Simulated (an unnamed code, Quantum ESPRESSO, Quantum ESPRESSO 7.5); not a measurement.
## honeycomb AlN, 1 layer in a field-effect set-up

Wanted: induced charge and band edges of honeycomb AlN, 1 layer beside a charged plate.

Calculated with Quantum ESPRESSO 7.5; plane-wave DFT, LDA, GBRV ultrasoft pseudopotentials (geometry by the unnamed code with PAW datasets; geometry under PBE).

**1. Starting point**

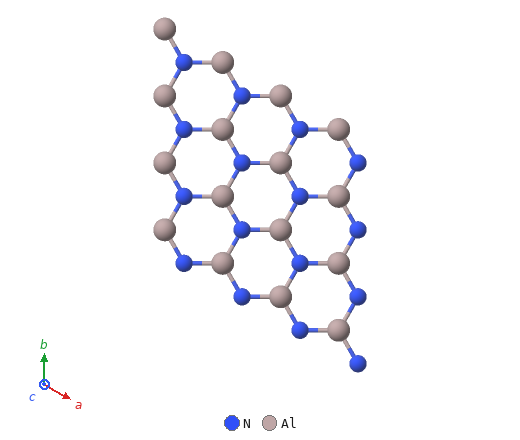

Start, viewed from above; nitrogen blue, aluminium light grey. 4×4×1 cells are drawn.

The cell holds 2 atoms: 1 N and 1 Al. Cell: a = 3.130 Å, b = 3.130 Å, c = 22.000 Å, α = 90.0°, β = 90.0°, γ = 120.0°. It derives from AlN. Vacuum lies along c.

As a file:

```
CELL_PARAMETERS angstrom
3.13000 0.00000 0.00000
-1.56500 2.71066 0.00000
0.00000 0.00000 22.00000
ATOMIC_POSITIONS crystal
N 0.66667 0.33333 0.50000
Al 0.33333 0.66667 0.50000
```

This sheet is a model structure: its symmetry is held, and its stability is not tested here.

**2. Relaxation with the unnamed code**

A relaxation in the unnamed code fixes the structure of this slab for the runs on it.

Contents of input.yaml:

```yaml
crystal:
  lattice:
    - [3.13, 0.0, 0.0]
    - [-1.565, 2.7106595138, 0.0]
    - [0.0, 0.0, 22.0]
  atoms:
    - { symbol: "N", position: [0.6666666667, 0.3333333333, 0.5] }
    - { symbol: Al, position: [0.3333333333, 0.6666666667, 0.5] }
kpoints:
  mp_grid: { grid: [12, 12, 1] }
hamiltonian:
  xc: pbe
scf:
  occupations: { method: fermi_dirac, width: 0.05 }
  convergence: { dr2_threshold: 1.0e-08 }
efield:
  axis: 3
  dipole_correction: true
  ramp_position: 0.97
  ramp_width: 0.04
relax:
  f_tol: 0.01
  cell: { fix: [c, alpha, beta] }
output:
  write_potential: true
  write_density: true
  volumetric_format: npy
```

Command:

```bash
$ dft run input.yaml --threads 2 --pin off --max-ram 4096MiB --backend cpu --events-out ev --progress --plain --runs-dir out
```

Numbers of over 12 decimals in the logs are rounded to 6 here.

What it wrote:

```text
Warning: relax.cell: scf.convergence.dr2_threshold = 1e-8 eV is looser than the 2e-10 eV advised for a relaxation that steers and ends on the stress (1e-10 eV for each atom of the cell: 2). What an SCF threshold leaves in a stress goes as its square root, and in the free energy as the threshold itself, and one threshold admits the most on a small cell: [figures from the program's tests cut] Set scf.convergence.dr2_threshold to 2e-10 eV or tighter. The threshold is an SCF's pass mark: one that does not reach it within its budget of iterations ends unconverged, or closes short of it on a stop that the run arms, and scf.convergence.dr2_threshold's page says what that costs each kind of run
Engine: dft, aarch64-unknown-linux-gnu
Pseudopotentials: kind: paw
Pseudopotential: N, paw, valence charge 5, recommended cutoff 420 eV (normal), N.paw
Pseudopotential: Al, paw, valence charge 3, recommended cutoff 420 eV (normal), Al.paw
Functional definition: PBE
  parameter kappa = 0.804
  parameter beta = 0.066725
  exchange = pbe_x(kappa = kappa, mu = beta*pi^2/3)
  correlation = pbe_c(beta = beta)
Crystal: 2 atoms, lattice volume = 186.656 Å³
Basis set: ecut = 420 eV, 3589 PW (Γ), exchange–correlation on 48×48×300 points (8 copies of the dense FFT grid, shifted against one another)
Bands: 8, of which v1, the nominal top of the filled ones, is band 4 counted from 1 (3 counted from 0)
Symmetry: 6 space group operations
k-points: 19 of 144 (time reversal used)
Non-local potential: N, projectors of the file, l = 0: 2, l = 1: 2, l = 2: 1
Non-local potential: Al, projectors of the file, l = 0: 2, l = 1: 2, l = 2: 1
PAW form: soft (Blöchl's): semilocal exchange-correlation on the pseudo side does not see the compensation charge
PAW one-centre angular grid: N, 110 points (default); XC on 64 Gauss nodes
PAW one-centre angular grid: Al, 110 points (default); XC on 64 Gauss nodes
Initial density: superposition of atomic densities (neutral atoms: chi_scale 0, normalization atom), corrected by the library's trained network
Initial wavefunctions: pseudopotential atomic-orbital guess
Functional: x = pbe(κ = 0.804, μ = 0.219515), c = pbe(β = 0.066725)
SCF iter   1: F=—  HF=-923.230417 eV  |F-HF|=—  |Δ(HF+E_count)|=         —  Δρ=7.90e-4  dr2=9.42e-4  ethr=1.77e-3  p=0.000 e·Å  D=9.20e-7 V/Å  ΔV_dip=-0.00 eV  dr2_dipole=6.40e-11  V_vac-E_F(+/−)=3.71/3.71 eV  ⟨swp⟩=7.1  Hψ=1404  notcnv=0
efield: sawtooth ramp at fractional position 0.9700 (set: `efield.ramp_position`, or a place that a band, a saddle search or an elastic batch's reference lends), width 0.0400; the density the first Hamiltonian is built on has a dipole p = 0.000 e·Å; the dipole correction subtracts the counter field D = 9.20e-7 V/Å, which shifts the + side's vacuum level by -0.00 eV against the − side's; the planar-averaged density in the ramp window peaks in size at 1.9e-6 e/Å³
preconditioner: auto → none  [insulator: Δε(μ)=2.924 eV  Ē_g=11.348 eV  σ=0.050 eV  W_gap=1.00  n_scr=10 (ndim 8)  ℏωp=7.7 eV  f_vac=0.769  D(μ)=0.00/eV (n_scr^D=0)  ε∞_Penn≈1.5]
SCF iter   2: F=—  HF=-923.232347 eV  |F-HF|=—  |Δ(HF+E_count)|=   1.93e-3  Δρ=4.05e-4  dr2=2.40e-4  ethr=1.18e-5  p=0.000 e·Å  D=6.49e-6 V/Å  ΔV_dip=-0.00 eV  dr2_dipole=2.91e-10  V_vac-E_F(+/−)=3.78/3.78 eV  ⟨swp⟩=2.4  Hψ=447  notcnv=0
SCF iter   3: F=—  HF=-923.233462 eV  |F-HF|=—  |Δ(HF+E_count)|=   1.11e-3  Δρ=3.19e-4  dr2=2.17e-4  ethr=3.00e-6  p=-0.000 e·Å  D=-1.89e-5 V/Å  ΔV_dip=0.00 eV  dr2_dipole=2.28e-9  V_vac-E_F(+/−)=3.80/3.80 eV  ⟨swp⟩=2.6  Hψ=315  notcnv=0
SCF iter   4: F=—  HF=-923.233506 eV  |F-HF|=—  |Δ(HF+E_count)|=   4.41e-5  Δρ=2.39e-5  dr2=1.32e-6  ethr=2.72e-6  p=0.000 e·Å  D=1.32e-6 V/Å  ΔV_dip=-0.00 eV  dr2_dipole=3.29e-12  V_vac-E_F(+/−)=3.83/3.83 eV  ⟨swp⟩=2.4  Hψ=280  notcnv=0
SCF iter   5: F=—  HF=-923.233409 eV  |F-HF|=—  |Δ(HF+E_count)|=   9.68e-5  Δρ=9.21e-6  dr2=1.27e-7  ethr=1.65e-8  p=-0.000 e·Å  D=-7.82e-7 V/Å  ΔV_dip=0.00 eV  dr2_dipole=7.40e-12  V_vac-E_F(+/−)=3.83/3.83 eV  ⟨swp⟩=2.5  Hψ=300  notcnv=0
SCF iter   6: F=-923.233409 eV  HF=-923.233409 eV  |F-HF|=5.80e-9  |Δ(HF+E_count)|=   2.83e-7  Δρ=1.77e-6  dr2=7.91e-9  ethr=1.25e-10  p=0.000 e·Å  D=4.34e-6 V/Å  ΔV_dip=-0.00 eV  dr2_dipole=9.67e-11  V_vac-E_F(+/−)=3.84/3.84 eV  ⟨swp⟩=7.0  Hψ=887  notcnv=0
SCF 1 converged in 6 iterations: F = -923.233409 eV  dr2 = 7.91e-9
  greatest PAW one-centre occupation: 0.790 electrons in one spin orbital (limit 2), on the N atom at site 0 (counted from 0), in its partial waves of l = 0
relax step   1: F+E_penalty+E_count = -923.23340919 eV  Δ(F+E_penalty+E_count) = +0.000e0 eV  max|allowed force component| = 3.230e-5 eV/Å  Δτ_max = 0.0000 Å  P = -0.060 GPa  Ω = 186.656 Å³  fix = [c, alpha, beta]  reactions: c +0.000 GPa  (6 SCF iters, accepted)
Crystal: 2 atoms, lattice volume = 186.496 Å³
Initial density: handed on by an earlier stage of this run
Initial wavefunctions: those handed on with the density
iter 1 solved again at ethr=4.38e-7 eV; its pass at ethr=3.10e-3 eV (dr2=3.50e-5 eV) is discarded
SCF iter   1: F=—  HF=-923.233661 eV  |F-HF|=—  |Δ(HF+E_count)|=         —  Δρ=1.17e-4  dr2=3.48e-5  ethr=4.38e-7  p=0.000 e·Å  D=4.34e-6 V/Å  ΔV_dip=-0.00 eV  dr2_dipole=3.31e-10  V_vac-E_F(+/−)=3.84/3.84 eV  ⟨swp⟩=1.0  Hψ=1125  notcnv=0
efield: sawtooth ramp at fractional position 0.9700 (set: `efield.ramp_position`, or a place that a band, a saddle search or an elastic batch's reference lends), width 0.0400; the density the first Hamiltonian is built on has a dipole p = 0.000 e·Å; the dipole correction subtracts the counter field D = 4.34e-6 V/Å, which shifts the + side's vacuum level by -0.00 eV against the − side's; the planar-averaged density in the ramp window peaks in size at 2.2e-8 e/Å³
preconditioner: auto → none  [insulator: Δε(μ)=2.905 eV  Ē_g=11.442 eV  σ=0.050 eV  W_gap=1.00  n_scr=10 (ndim 8)  ℏωp=7.7 eV  f_vac=0.778  D(μ)=0.00/eV (n_scr^D=0)  ε∞_Penn≈1.5]
SCF iter   2: F=—  HF=-923.233546 eV  |F-HF|=—  |Δ(HF+E_count)|=   1.16e-4  Δρ=8.35e-5  dr2=1.13e-5  ethr=4.34e-7  p=-0.000 e·Å  D=-8.34e-6 V/Å  ΔV_dip=0.00 eV  dr2_dipole=1.61e-10  V_vac-E_F(+/−)=3.83/3.83 eV  ⟨swp⟩=2.0  Hψ=228  notcnv=0
SCF iter   3: F=—  HF=-923.233544 eV  |F-HF|=—  |Δ(HF+E_count)|=   1.45e-6  Δρ=1.39e-5  dr2=2.37e-7  ethr=1.41e-7  p=-0.000 e·Å  D=-2.78e-6 V/Å  ΔV_dip=0.00 eV  dr2_dipole=6.40e-13  V_vac-E_F(+/−)=3.83/3.83 eV  ⟨swp⟩=2.1  Hψ=210  notcnv=0
SCF iter   4: F=—  HF=-923.233533 eV  |F-HF|=—  |Δ(HF+E_count)|=   1.15e-5  Δρ=1.10e-6  dr2=1.44e-9  ethr=1.25e-10  p=-0.000 e·Å  D=-4.06e-6 V/Å  ΔV_dip=0.00 eV  dr2_dipole=4.82e-12  V_vac-E_F(+/−)=3.83/3.83 eV  ⟨swp⟩=7.2  Hψ=891  notcnv=0
SCF iter   5: F=-923.233533 eV  HF=-923.233533 eV  |F-HF|=3.14e-10  |Δ(HF+E_count)|=  4.39e-10  Δρ=2.47e-7  dr2=3.47e-10  ethr=1.80e-11  p=-0.000 e·Å  D=-4.07e-7 V/Å  ΔV_dip=0.00 eV  dr2_dipole=4.56e-11  V_vac-E_F(+/−)=3.83/3.83 eV  ⟨swp⟩=5.5  Hψ=754  notcnv=0
SCF 2 converged in 5 iterations: F = -923.233533 eV  dr2 = 3.47e-10
relax step   2: F+E_penalty+E_count = -923.23353270 eV  Δ(F+E_penalty+E_count) = -1.235e-4 eV  max|allowed force component| = 3.720e-5 eV/Å  Δτ_max = 0.0000 Å  P = -0.032 GPa  Ω = 186.496 Å³  energy of the carried Pulay correction = +5.449e-5 eV  fix = [c, alpha, beta]  reactions: c +0.000 GPa  (5 SCF iters, accepted)
Initial wavefunctions: pseudopotential atomic-orbital guess (no wavefunctions were taken with the density)
iter 1 solved again at ethr=2.50e-7 eV; its pass at ethr=3.10e-3 eV (dr2=2.00e-5 eV) is discarded
SCF iter   1: F=—  HF=-923.233606 eV  |F-HF|=—  |Δ(HF+E_count)|=         —  Δρ=1.72e-6  dr2=1.56e-9  ethr=2.50e-7  p=-0.000 e·Å  D=-4.07e-7 V/Å  ΔV_dip=0.00 eV  dr2_dipole=4.51e-11  V_vac-E_F(+/−)=3.83/3.83 eV  ⟨swp⟩=3.7  Hψ=1923  notcnv=0
efield: sawtooth ramp at fractional position 0.9700 (set: `efield.ramp_position`, or a place that a band, a saddle search or an elastic batch's reference lends), width 0.0400; the density the first Hamiltonian is built on has a dipole p = -0.000 e·Å; the dipole correction subtracts the counter field D = -4.07e-7 V/Å, which shifts the + side's vacuum level by +0.00 eV against the − side's; the planar-averaged density in the ramp window peaks in size at 2.0e-8 e/Å³
eigensolver tolerance schedule: the retry pair's looser diagonalisation over-reported the residual by 12836.04 of it (diagonalisation noise at an unbounded share of the residual, at the tolerance the schedule requests for it); recorded, not acted on — ethr = c·dr2/N_el stays at c = 1.0e-1
preconditioner: auto → none  [insulator: Δε(μ)=2.900 eV  Ē_g=11.433 eV  σ=0.050 eV  W_gap=1.00  n_scr=10 (ndim 8)  ℏωp=7.7 eV  f_vac=0.778  D(μ)=0.00/eV (n_scr^D=0)  ε∞_Penn≈1.5]
SCF iter   2: F=—  HF=-923.233489 eV  |F-HF|=—  |Δ(HF+E_count)|=   1.18e-4  Δρ=1.15e-6  dr2=9.07e-10  ethr=1.95e-11  p=-0.000 e·Å  D=-5.08e-6 V/Å  ΔV_dip=0.00 eV  dr2_dipole=2.14e-11  V_vac-E_F(+/−)=3.83/3.83 eV  ⟨swp⟩=12.3  Hψ=1231  notcnv=0
SCF iter   3: F=-923.233489 eV  HF=-923.233489 eV  |F-HF|=4.64e-10  |Δ(HF+E_count)|=  2.92e-10  Δρ=7.07e-7  dr2=1.58e-10  ethr=1.13e-11  p=-0.000 e·Å  D=-2.90e-6 V/Å  ΔV_dip=0.00 eV  dr2_dipole=4.72e-13  V_vac-E_F(+/−)=3.83/3.83 eV  ⟨swp⟩=5.2  Hψ=761  notcnv=0
SCF 3 converged in 3 iterations: F = -923.233489 eV  dr2 = 1.58e-10
relax step   3: F+E_penalty+E_count = -923.23348871 eV  Δ(F+E_penalty+E_count) = +4.399e-5 eV  max|allowed force component| = 5.707e-5 eV/Å  Δτ_max = 0.0000 Å  P = -0.033 GPa  Ω = 186.496 Å³  fix = [c, alpha, beta]  reactions: c +0.000 GPa  stress off target by 4.93e-2 GPa on what of the cell is left free  SCF on the basis re-selected at this cell (its energy is not comparable with the rows above)  (3 SCF iters)
basis re-selected at this cell: Δ(F+E_penalty+E_count) = +4.399e-5 eV, ΔP = -0.001 GPa vs the last step (what re-selecting the basis moved, of the pressure what is left beyond the Pulay correction that the steps carried, after the strain that the cell walked since its last selection, with what the two solves' SCF thresholds leave and, on support functions, any second-order correction that the steps lacked; it is no m [...]
WARN: The output density's exchange-correlation potential varies sharply where the density is thin. Do not read a vacuum level from v_tot or v_xc, or from such a field of the output density. On a cell that repeats whose density bears no net charge and no dipole along the vacuum's axis use v_es (v_loc + v_h of the components); under efield.dipole_correction with no amplitude use v_es + v_field, which holds any externa [...]
SCF converged after 3 iterations
Free energy (F): -923.233489 eV
Harris-Foulkes:  -923.233489 eV  (|F-HF|=4.64e-10)
Internal energy: -923.233489 eV  (E = F + TS)
E sigma→0 (E₀):  -923.233489 eV
Fermi energy:    -2.441795 eV
Dipole field:    D = -0.000004 V/Å  (p = -0.000004 e·Å, saw-weighted, corrected)
Work function:   Φ+ = 3.8335 eV   Φ− = 3.8334 eV
Levels:          The Fermi level and band energies are counted from a zero that moves with the ramp; work functions are not
--- Per-component energies (eV) ---
  E_band       = -69.165136
  E_kinetic    = 155.683406
  E_local      = -2359.528820  (includes V_loc(G=0)·N_el)
  E_nonlocal   = 55.963149
  E_hartree    = 1103.703922
  E_xc         = -100.040812
  E_vxc        = -105.431965  (∫ρ·V_xc dr)
  E_paw        = -595.168803  (= ΣΔE_a)
  E_vpaw       = -23.258679  (= ΣTr[D̂ρ^β])
  E_aug_tail   = 0.000095  (compensation charges beyond the density's cutoff)
  E_efield     = 0.000000  (sawtooth field / dipole correction)
  E_vefield    = 0.000007  (∫n·V_field dr)
  E_ewald      = 816.154375
  E_smearing   = -0.000000  (= −TS)
  E_closure    = -0.000000  (closes the sum)
  Σ components = -923.233489   (vs F -923.233489, Δ=0.00e0)
--- Forces (eV/Å), atoms counted from 1 ---
  atom   1  N      0.00000000     0.00000000    -0.00005546
  atom   2  Al    -0.00000000    -0.00000000     0.00005868
  max |Σ_I F_I| component: 3.22e-6 eV/Å
--- Stress (GPa, compression-positive) ---
       -0.049310       0.000000       0.000000
        0.000000      -0.049310      -0.000000
        0.000000      -0.000000       0.000094
  P = ⅓ Tr σ = -0.0328 GPa (-0.328 kbar)
--- Band table (eV; the first three rows and the last of 19) ---
  k-point 0: bands = ["-17.5962", "-6.1741", "-4.6444", "-4.6444", "-1.0266", "0.9421", "1.3782", "1.9845"]
  k-point 1: bands = ["-17.5221", "-6.0794", "-5.0272", "-4.7000", "-0.7655", "1.0546", "1.5291", "2.1540"]
  k-point 2: bands = ["-17.3100", "-5.9070", "-5.8038", "-4.8466", "-0.1679", "1.3663", "1.9696", "2.5687"]
  k-point 18: bands = ["-16.0293", "-7.7573", "-7.5232", "-3.9271", "2.0971", "4.1465", "4.3680", "5.2032"]
--- Relaxed structure (2 steps of the walk, 2 accepted, 1 SCFs on fresh bases) ---
  F+E_penalty+E_count = -923.23348871 eV   max|allowed force component| = 5.707e-5 eV/Å   (the final SCF, on the basis selected at the relaxed cell)
  cell:  # Å, volume = 186.4960 Å³
    - [3.128658, 0.0, 0]
    - [-1.564329, 2.709497, 0]
    - [0, 0, 22.0]
  atoms:
    - { symbol: N, position: [0.666667, 0.333333, 0.500000] }
    - { symbol: Al, position: [0.333333, 0.666667, 0.500000] }
```

Elapsed: 3.9 s, on 2 threads of Arm Neoverse V2, shared host; peak memory 0.4 GiB.

Little changed from the start: no atom moved by 0.005 Å and no cell edge by 0.1 %.

This step gave:

```
free energy                                                      : -923.2335 eV
Fermi energy                                                     : -2.442 eV
gap by band count                                                : 2.900 eV
symmetry operations                                              : 6
dipole along the normal                                          : -3.98e-6 e·Å
vacuum level at the upper face over a Fermi level inside the gap : 3.834 eV
vacuum level at the lower face over a Fermi level inside the gap : 3.833 eV
```

(Part 1 of 7 ends here.)

[Logs are printed without paths, hosts, clocks, repeated set-up lines and the standing remarks that a program may print on its own settings, such as how far it seeks lower states.]

[Hosts, paths, dates, database ids (printed as entryN), source tags and the programs' standing remarks are cut or masked in the printed files.]

[Maps of the electrostatic potential energy from the unnamed code leave out the sawtooth potential of an applied field or a dipole correction, so their vacuum need not be flat; planar profiles and work functions include it.]
